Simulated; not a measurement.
```yaml
crystal:
  lattice:
    - [0.00000, 5.98618, -5.98618]
    - [-5.98618, 0.00000, -5.98618]
    - [-5.98618, 5.98618, 0.00000]
  atoms:
    - { symbol: Eu, position: [0.75300, 0.74700, 0.24700] }
    - { symbol: Eu, position: [0.25000, 0.75000, 0.25000] }
    - { symbol: Eu, position: [0.75300, 0.25300, 0.24700] }
    - { symbol: Eu, position: [0.24700, 0.25300, 0.24700] }
    - { symbol: Eu, position: [0.75300, 0.74700, 0.75300] }
    - { symbol: Eu, position: [0.24700, 0.74700, 0.75300] }
    - { symbol: Eu, position: [0.75000, 0.25000, 0.75000] }
    - { symbol: Eu, position: [0.24700, 0.25300, 0.75300] }
    - { symbol: Se, position: [0.50000, 0.00000, 0.50000] }
    - { symbol: S, position: [0.00000, 0.00000, 0.50000] }
    - { symbol: S, position: [0.50000, 0.50000, 0.50000] }
    - { symbol: S, position: [0.00000, 0.50000, 0.50000] }
    - { symbol: S, position: [0.50000, 0.00000, 0.00000] }
    - { symbol: S, position: [0.00000, 0.00000, 0.00000] }
    - { symbol: S, position: [0.50000, 0.50000, 0.00000] }
    - { symbol: S, position: [0.00000, 0.50000, 0.00000] }
```

Built by placing these elements on a known structure type; Hubbard U of 6 eV on Eu f only; spin-polarised.

Theory: DFT PBE+U, scalar-relativistic, plane waves, PAW.

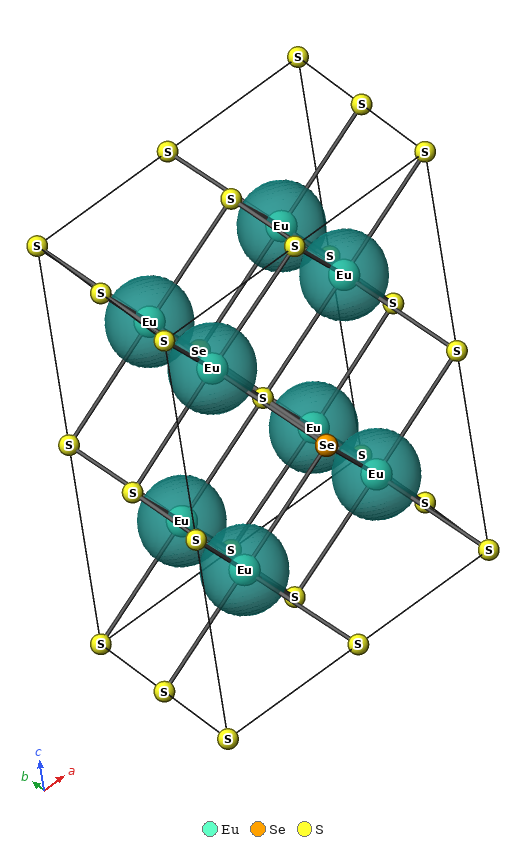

Eu8SeS7 (cell with a defect). Isosurface of the magnetisation density (up minus down) at +0.2 e/Å³ (teal), seen slightly off an axis. Sticks mark near contacts.

Where is the spin, and how is it ordered?

The spin density sits on Eu: +6.9 μB (×8) in one cell of 16 atoms, with smaller moments on other sites: Se (up to −0.06 μB) and S (up to −0.06 μB): parallel moments (a ferromagnetic arrangement) in this solution. The cell of the calculation (16 atoms) carries 56.0 μB of net spin moment.

The PBE+U relaxation behind this (16 atoms in its input) took 14 s of wall time on 8 threads of Intel Xeon 6975P-C (Granite Rapids), with a peak memory of 2 GiB. Command: `dft run input.yaml --threads 8 --pin off --max-ram 14336MiB --backend cpu --events-out ev --progress --plain --runs-dir out`. The host was shared with other jobs. The program was a development build.
